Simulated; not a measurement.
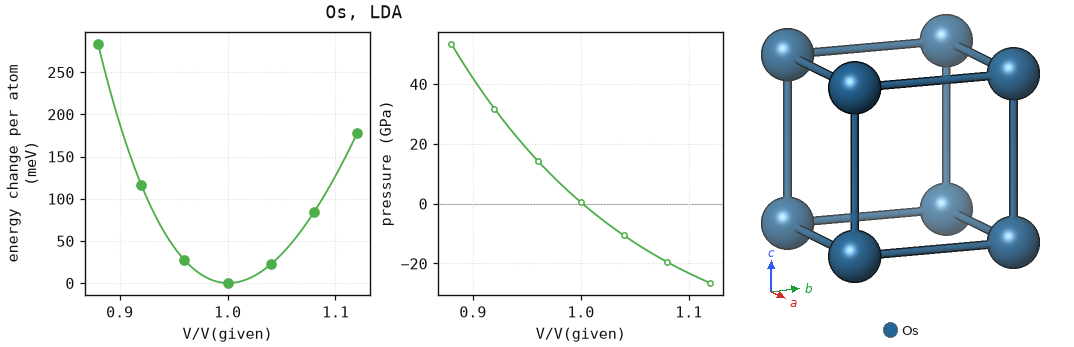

The figure shows the energy change per atom and pressure against V/V(given) for Os, space group Pm-3m (No. 221). The conventional cell is drawn beside the plot.

Structure:
```xyz
1
Lattice="2.5171 0.0000 0.0000 0.0000 2.5171 0.0000 0.0000 0.0000 2.5171" Properties=species:S:1:pos:R:3 pbc="T T T"
Os    0.0000    0.0000    0.0000
```

Computed with an electronic-structure code: plane-wave DFT, scalar-relativistic PAW made under PBE with cores redone for the functional, no dispersion; the given relaxed cell is scaled uniformly, energy at zero smearing counts from the unscaled cell, pressure at the given Fermi-Dirac smearing is positive in compression. Level: LDA, no spin polarisation.

```
       setting     value
   wave cutoff    420 eV
smearing width    0.1 eV
        k mesh  14×14×14
```

V(given) is 15.95 Å³/atom.

**Give the fitted equation-of-state parameters.**

A third-order Birch–Murnaghan fit gives V0 = 15.96 Å³/atom, B0 = 309 GPa and B′ = 4.6.

**What does the pressure do across the range?**

It falls from 53.48 GPa at V/V(given) 0.88 to −26.56 GPa at 1.12, and changes sign near 1.00.

The computed values:

| V/V(given) | energy change per atom (meV) | pressure (GPa) |
| --- | --- | --- |
| 0.88 | 284 | 53.48 |
| 0.92 | 117 | 31.77 |
| 0.96 | 27 | 14.39 |
| 1.00 | 0 | 0.49 |
| 1.04 | 22 | −10.64 |
| 1.08 | 84 | −19.51 |
| 1.12 | 177 | −26.56 |

Time and hardware: 7 timed runs behind this took 0.72 to 0.99 s of wall time each (median 0.78 s), on 2 threads of Intel Xeon Platinum 8488C (Sapphire Rapids). The hosts were shared with other jobs. The program was a development build.
